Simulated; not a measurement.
System: TiO, space group Fm-3m (No. 225) (one of a set of cubic test structures, which need not be the stable phase).

Input of one of the runs behind the figure:
```
crystal:
  lattice:
    - [0.0, 2.126206752027, 2.126206752027]
    - [2.126206752027, 0.0, 2.126206752027]
    - [2.126206752027, 2.126206752027, 0.0]
  atoms:
    - { symbol: Ti, position: [0, 0, 0] }
    - { symbol: O, position: [0.5, 0.5, 0.5] }
kpoints:
  mp_grid: { grid: [14, 14, 14] }
hamiltonian:
  xc: r2scan
  pseudopotentials: { kind: paw }
scf:
  occupations: { method: fermi_dirac, width: 0.1 }
output:
  forces: true
  stress: true
```

Command:
```bash
dft run input.yaml --threads 1
```

Calculation (development build): equation of state of a cubic crystal from periodic Kohn-Sham density functional theory without spin, third-order Birch-Murnaghan fit to the free energies; pressure corrected for the finite basis. Level: r2SCAN.

| setting | value |
| --- | --- |
| structure type | rock salt |
| atoms in cell | 2 |
| space group number | 225 |
| lattice centring | face-centred primitive |
| k mesh | 14×14×14 |
| occupation method | Fermi–Dirac |
| occupation width | 0.1 eV |
| wave cutoff | 500 eV |
| datasets | soft-1 PAW |
| density tolerance | 1e−07 eV |
| bands | 13 |
| density cutoff ratio | 4 |
| search for lower states | default |

Describe the result: the energy above the lowest point against volume. The volume takes the values 9.02, 9.32, 9.61, 9.91, 10.20 Å³/atom.

A third-order Birch–Murnaghan fit gives V0 = 9.66 Å³/atom, B0 = 240 GPa and B′ = 4.4. The energy above the lowest point is 34.9 meV/atom at volume 9.02 Å³/atom and 20.7 meV/atom at 10.20 Å³/atom; the lowest computed point is at volume 9.61 Å³/atom (0.0 meV/atom), and no other minimum shows among the points.

```csv
volume (Å³/atom),energy above the lowest point (meV/atom)
9.02,34.9
9.32,9.3
9.61,0.0
9.91,4.5
10.20,20.7
```

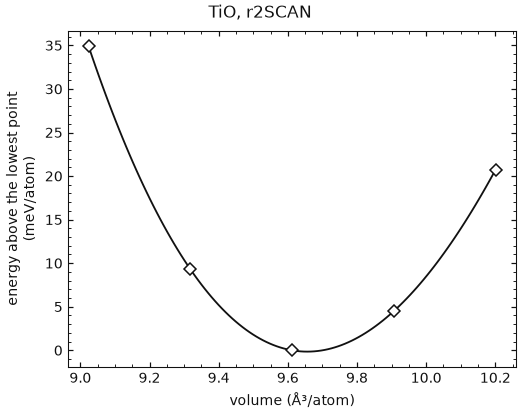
